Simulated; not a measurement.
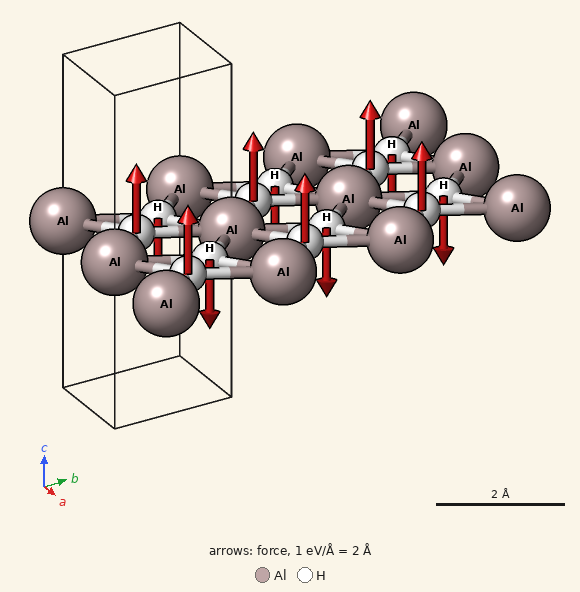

Starting geometry of a crystal of AlH2 (a generated structure, set up in P-3m1) (coarse preliminary run) with the computed forces as red arrows. The picture is a ball-and-stick view of the cell of the calculation, repeated 2 × 3 × 1 with one cell outlined, seen slightly off an axis.

Method: DFT PBE, scalar-relativistic, plane waves, PAW. Set-up: plane-wave cutoff 420 eV; k-point mesh 6 × 6 × 4; occupations gaussian; smearing width 0.1 eV; no spin polarisation; cell and atoms relaxed; force threshold 0.04 eV/Å; at most 70 steps.

> Is this structure relaxed? If not, where do the atoms go?

It isn't relaxed: the largest force vector, on H atoms, is 0.57 eV/Å. The atoms end up moving mostly along the starting forces (cosine between the two patterns 1.00). The largest moves relative to the cell, 0.68 Å, are those of H atoms. Al stays in place. Cell: a = b 2.720 → 3.057 Å (+12.4 %), c 5.420 → 3.075 Å (−43.3 %). Volume −28.3 %. Some distances before and after: Al–H 1.573 → 1.908 Å. Among the angles between lasting bonds that change: H–Al–H 60.3° → 73.5°, Al–H–Al 119.7° → 106.5°, H–Al–H 119.7° → 106.5°. The space group stays P-3m1 (No. 164). The energy falls by 1011 meV per atom in 18 accepted moves (20 points after the start). The largest force component goes from 0.57 to 0.022 eV/Å. Pressure: 27.95 GPa at the start and 0.17 GPa at the end. The line search rejected the trial step at point 17 of the run, counted from 0. At 1 point the geometry stayed and the basis and grid were re-selected for the new cell (energy shift of 3.1 meV per atom at most each time). Cost: 7.3 s on 1 thread of Intel(R) Xeon(R) 6975P-C (Granite Rapids) (shared host), peak memory 0.33 GiB.

Limits of the set-up: the k-point mesh may be coarse for a cell with partly filled bands.
